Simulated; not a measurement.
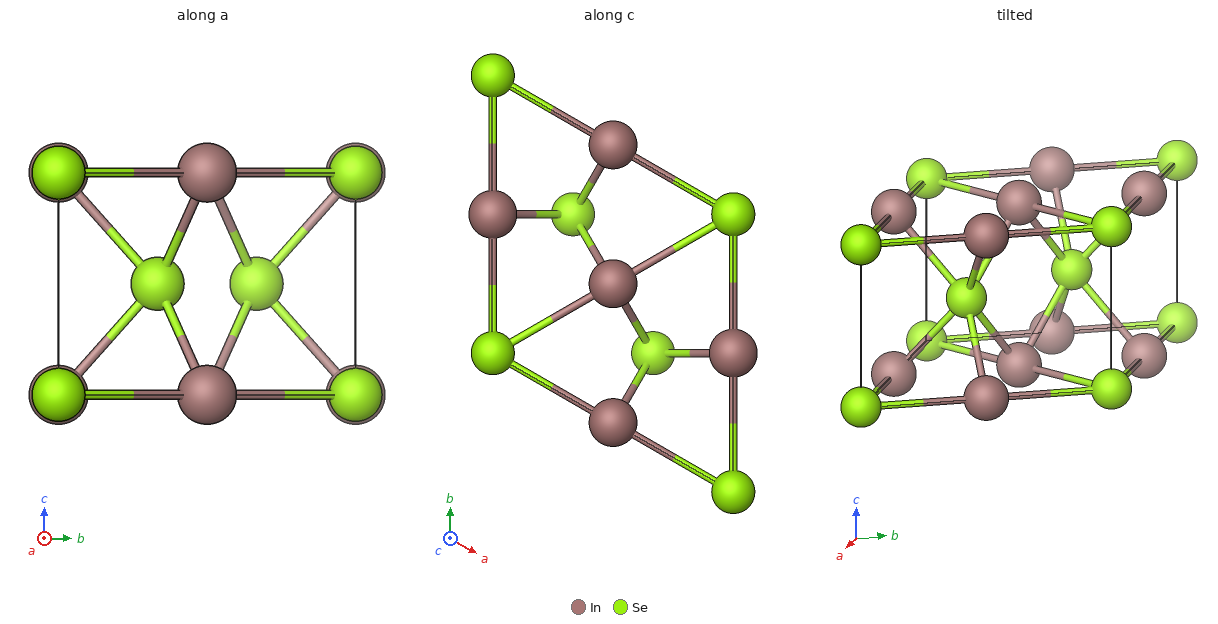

The structure above is drawn in ball-and-stick style and viewed along the a axis, along the c axis and slightly off an axis. Atoms at the boundary of the conventional unit cell (the box) are drawn once for each face, edge or corner they touch. Cell: a = 6.702 Å, b = 6.702 Å, c = 4.343 Å, α = 90.00°, β = 90.00°, γ = 120.00°.

- It has the composition InSe.
- Its lattice is primitive hexagonal, its space group P6/mmm (No. 191).
- The cell has 6 atoms, namely 3 In, 3 Se.

Origin of the cell: a textbook structure type filled with these elements (whether it is the usual form wasn't checked). Atoms and cell were optimised with the program, DFT PBE, scalar-relativistic, plane waves, PAW.

The PBE cell relaxation behind this (6 atoms in its input) took 91 s of wall time on one thread of Intel Xeon Platinum 8488C (Sapphire Rapids), with a peak memory of 0.63 GiB. The host was shared, and the program was a development build.
